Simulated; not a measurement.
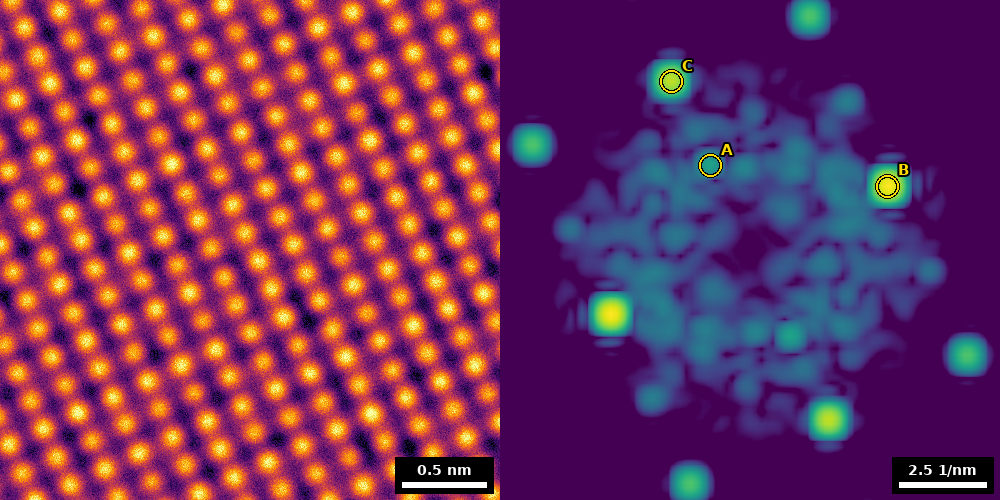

HAADF-like image of LaTe (Fm-3m, No. 225) along [211]. Simulated incoherent Z contrast: every atom adds Z^1.6 spread by a probe of 1.16 Å full width; channelling and multiple scattering are left out. The probe carries 25 % of its weight in a tail 2.5 times as wide. The display is stretched by a gamma of 0.65; percentages refer to the linear signal. Shot noise and the speckle of an amorphous layer were added. Model: the input geometry of a calculation.

The right panel is the modulus of the image's Fourier transform on a logarithmic scale.

a = 6.443 Å, b = 6.443 Å, c = 6.443 Å, α = 90.00°, β = 90.00°, γ = 90.00°

**Index the marked spots and give their plane spacings (the zone axis points at the viewer; indices equivalent by symmetry, or all signs reversed, are as good).**

A: (1 -1 -1), d = 3.72 Å; B: (0 -2 2), d = 2.28 Å; C: (2 -2 -2), d = 1.86 Å. A and B enclose 90°, and every spot obeys the zone law hu + kv + lw = 0 for [211].

Time and hardware: the PBEsol single point behind this (2 atoms in its input) needed 1.6 s on 4 threads (processor not recorded). The program was a development build.
